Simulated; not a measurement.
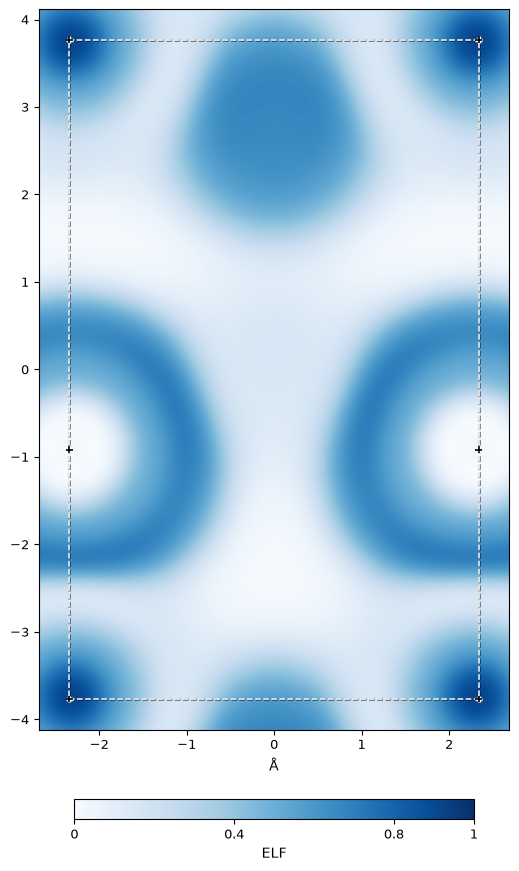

The electron localisation function on a plane through atoms (crosses mark nuclei in the plane).

Computed with DFT, r2SCAN with spin-orbit coupling, plane waves, PAW.

Candidates:
A. WS2, a = 3.14 Å, b = 3.14 Å, c = 12.37 Å, α = 90.00°, β = 90.00°, γ = 120.00°. Space group P6₃/mmc; started from the 2H (MoS2) bulk prototype, which need not be the ambient phase; changed on purpose from its base cell (hydrostatic strain -1.0%); computed pressure about 4 GPa in this cell.
B. CdTe, a = 4.68 Å, b = 4.68 Å, c = 7.53 Å, α = 90.00°, β = 90.00°, γ = 120.00°. Space group P6₃mc; started from the wurtzite prototype, which need not be the ambient phase; changed on purpose from its base cell (epitaxial xy strain +1.0%).

Which system is this?

Candidate B: CdTe on the (010) plane of the conventional cell, which holds Cd and Te. Cd–Te (2.85 Å): the ELF is about 0.50 at the midpoint and 0.15 at its lowest between the atoms.

Time and hardware: of two timed runs behind this (inputs of 4 to 6 atoms), the shorter needed 13 s of wall time and the longer 23 s, on one NVIDIA H100 GPU, with 2 threads of AMD EPYC 7R13 (Zen 3). The hosts were shared with other jobs. The program was a development build.
